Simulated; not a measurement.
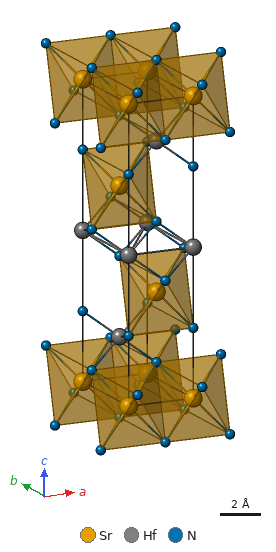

Reference structure: a crystal of SrHfN$_{2}$ (a generated structure, set up in R-3m) at its r2SCAN-relaxed geometry. Style: polyhedral. Shown: the conventional cell (3 times the calculation's cell), from a free direction. Lengths and directions refer to the drawn axes.

These are results of DFT, PBE, plane waves, PAW, not measurements. Settings: plane-wave cutoff 420 eV; k-point mesh 8 × 8 × 8; occupations fermi dirac; smearing width 0.02 eV; no spin polarisation.

The variant: All lengths are scaled by −4.0 % (volume −11.5 %). The atoms were relaxed with r2SCAN under that strain, and this is a single point on that geometry.

**Predict the response.**

The energy rises by 142 meV per atom. Pressure: 2.3 GPa before, 28.4 GPa after. The principal stresses (compression positive) are 29.0 GPa along c and 28.1 GPa across it. The largest forces, 0.18 eV/Å, act on 2 N atoms of the calculation's cell. The band gap goes from 0.29 to 0.03 eV. Some distances before and after: Hf–Hf 3.341 → 3.208 Å, N–Sr 2.625 → 2.502 Å, Hf–N 2.257 → 2.181 Å. The space group stays R-3m (No. 166).

Drawn alike, the variant:

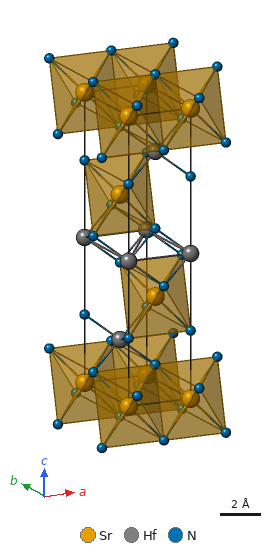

Cost: of two timed runs behind this (PBE single point; inputs of 4 atoms), the shorter needed 6.8 s of wall time and the longer 7.4 s, on 2 threads (processor not recorded). Launch command: `dft run input.yaml --threads 2 --pin off --max-ram 2211MiB --backend cpu --events-out ev --progress --plain --runs-dir out`. The program was a development build.
